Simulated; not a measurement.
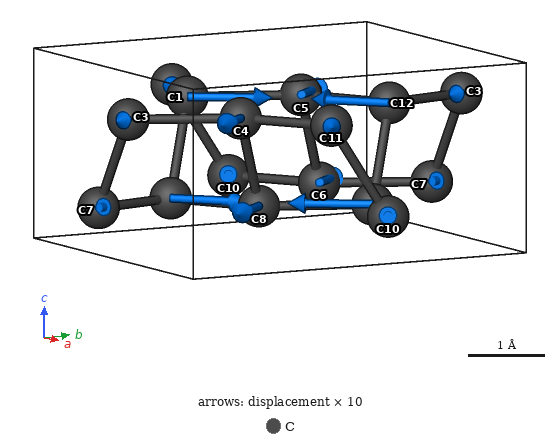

This is a relaxation of a crystal of C (a generated structure, set up in Cmcm) (coarse preliminary run). The starting structure is drawn; blue arrows show the displacements (the part carried along by the change of the cell is left out), magnified 10 times.

A ball-and-stick model of the cell of the calculation, seen slightly off an axis.

Method: DFT PBE, scalar-relativistic, plane waves, PAW.

Input
```yaml
crystal:
  lattice:
    - [3.37220125, -4.27855965, 0.0]
    - [3.37220125, 4.27855965, 0.0]
    - [0.0, 0.0, 2.5190174]
  atoms:
    - { symbol: C, position: [0.24691433, 0.34321463, 0.75] }
    - { symbol: C, position: [0.34321463, 0.24691433, 0.25] }
    - { symbol: C, position: [0.58287591, 0.00475331, 0.75] }
    - { symbol: C, position: [0.72613229, 0.27386771, 0.75] }
    - { symbol: C, position: [0.37868746, 0.62131254, 0.75] }
    - { symbol: C, position: [0.27386771, 0.72613229, 0.25] }
    - { symbol: C, position: [0.41712409, 0.99524669, 0.25] }
    - { symbol: C, position: [0.62131254, 0.37868746, 0.25] }
    - { symbol: C, position: [0.75308567, 0.65678537, 0.25] }
    - { symbol: C, position: [0.00475331, 0.58287591, 0.25] }
    - { symbol: C, position: [0.99524669, 0.41712409, 0.75] }
    - { symbol: C, position: [0.65678537, 0.75308567, 0.75] }
basis:
  ecutwfc: 420
kpoints:
  mp_grid: { grid: [4, 4, 6] }
hamiltonian:
  xc: pbe
scf:
  occupations: { method: gaussian, width: 0.1 }
  lower_state_search: "off"
output:
  forces: true
  stress: true
  eigenvalues: true
relax:
  adjacent_minimum: "off"
  f_tol: 0.04
  max_steps: 70
  cell: { stress_tol: 0.4 }
```

Run as
```bash
dft run input.yaml --threads 1 --pin off --max-ram 2560MiB --backend cpu --events-out ev --progress --plain --runs-dir out
```

What did the optimiser do to the structure, and how much energy did it gain?

After 5 accepted moves (8 points after the start) the energy has fallen by 88.3 meV per atom. The largest force component goes from 1.6 to 0.0046 eV/Å. The pressure goes from 30.24 to 0.07 GPa. The line search rejected the trial step at point 4 of the run, counted from 0. The SCF was repeated twice at an unchanged geometry on a basis and grid sized afresh for the cell, which shifted the energy by 4.0 meV per atom at most. The largest moves relative to the cell, 0.11 Å, are those of C1, C2, C9 and C12. C9 goes along [−2 −3 0]. The drawn cell changes as follows: a = b 5.448 → 5.629 Å (+3.3 %), c 2.519 → 2.522 Å (+0.1 %), γ 103.5° → 100.6°; the volume changes by +8.1 %. Among the contacts that change: C3–C4 1.491 → 1.568 Å, C10–C11 1.544 → 1.583 Å, C1–C11 1.517 → 1.552 Å, C1–C2 1.505 → 1.532 Å. Bond angles that change, for instance: C2–C8–C9 131.3° → 124.1°, C3–C4–C11 137.7° → 144.1°, C7–C3–C7 109.4° → 105.6°. The space group stays Cmcm (No. 63). Cost: 41 s on 1 thread of Arm Neoverse V2, with other jobs on the host, peak memory 0.35 GiB.
